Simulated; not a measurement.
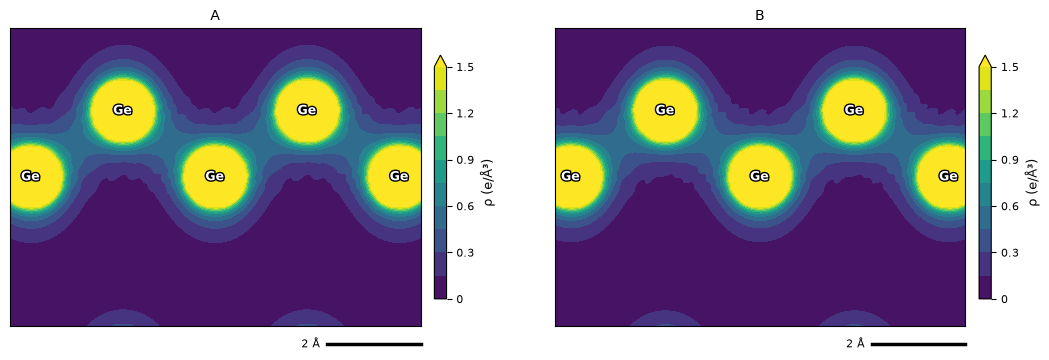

Ge. The valence pseudo-density of two cells that differ in size and shape, on the (011̄) plane of each (indices in the axes of the calculation cell), at one length scale and on one colour scale; one has 22.1 and the other 23.3 Å³ an atom.

All numbers below come from DFT, r2SCAN with spin-orbit coupling, plane waves, PAW.

Core electrons are frozen (PAW), and the valence fields are smoothed inside the atomic spheres.

The larger cell:

```
Ge
1.0
     0.00000    2.83687    2.89361
     2.83687    0.00000    2.89361
     2.83687    2.83687    0.00000
Ge
2
Direct
  0.00000 0.00000 0.00000
  0.25000 0.25000 0.25000
```

The smaller cell: a = 3.952 Å, b = 3.952 Å, c = 4.012 Å, α = 59.50°, β = 59.50°, γ = 61.00°.

Which is the denser cell? Describe the effect of the change.

Panel A is the smaller cell, by 5 % in volume. From the larger cell to the smaller, Ge–Ge goes from 2.47 to 2.43 Å, and the density at its midpoint from 0.5 to 0.53 e/Å³; the pressure goes from −1.3 to 2.3 GPa.

Timing: of two timed runs behind this (inputs of 2 atoms), the shorter took 4.8 s of wall time and the longer 17 s, on one NVIDIA H100 GPU, with 2 threads of AMD EPYC 7R13 (Zen 3). The hosts were shared, and the program was a development build.
